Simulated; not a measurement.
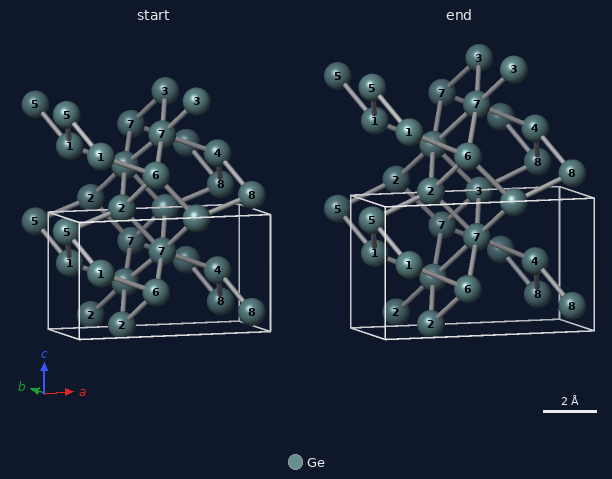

The structure of a crystal of Ge (a generated structure, set up in Pnma) (coarse preliminary run) before (left) and after (right) a relaxation, at one scale.

Style: ball-and-stick. Shown: the cell of the calculation, repeated 1 × 2 × 2 with one cell outlined, slightly off an axis.

Computed with DFT PBE, scalar-relativistic, plane waves, PAW. Settings: plane-wave cutoff 420 eV; k-point mesh 2 × 6 × 4; occupations gaussian; smearing width 0.1 eV; no spin polarisation; cell and atoms relaxed; force threshold 0.04 eV/Å; at most 70 steps.

Describe what moved and what it gained.

Answer. Over 9 accepted moves (11 points after the start) the energy falls by 540 meV per atom. The largest force component goes from 1.1 to 0.017 eV/Å. The pressure goes from 39.10 to −0.01 GPa. The SCF was repeated twice at an unchanged geometry on a basis and grid sized afresh for the cell, which shifted the energy by 11.6 meV per atom at most. The largest moves relative to the cell, 0.12 Å, are those of Ge5, Ge6, Ge7 and Ge8. Ge8 goes along [−1 0 3]. The volume changes by +37.6 %, with a 7.749 → 8.465 Å (+9.2 %), b 3.586 → 3.983 Å (+11.1 %), c 4.502 → 5.107 Å (+13.4 %). Near-neighbour distances that change, for instance: Ge5–Ge8 2.410 → 2.851 Å, Ge1–Ge8 2.369 → 2.615 Å, Ge1–Ge5 2.418 → 2.636 Å, Ge1–Ge6 2.385 → 2.581 Å. Bond angles that change, for instance: Ge8–Ge5–Ge8 96.2° → 88.6°, Ge2–Ge5–Ge4 153.6° → 158.8°, Ge2–Ge5–Ge8 98.6° → 95.8°. The space group stays Pnma (No. 62).

Limits of the set-up: the k-point mesh may be coarse for a cell with partly filled bands.

Cost: the PBE cell relaxation behind this (8 atoms in its input) needed 3.3 min of wall time on one thread of Intel Xeon Platinum 8488C (Sapphire Rapids), with a peak memory of 0.51 GiB. Launch command: `dft run input.yaml --threads 1 --pin off --max-ram 2560MiB --backend cpu --events-out ev --progress --plain --runs-dir out`. The host was shared, and the program was a development build.
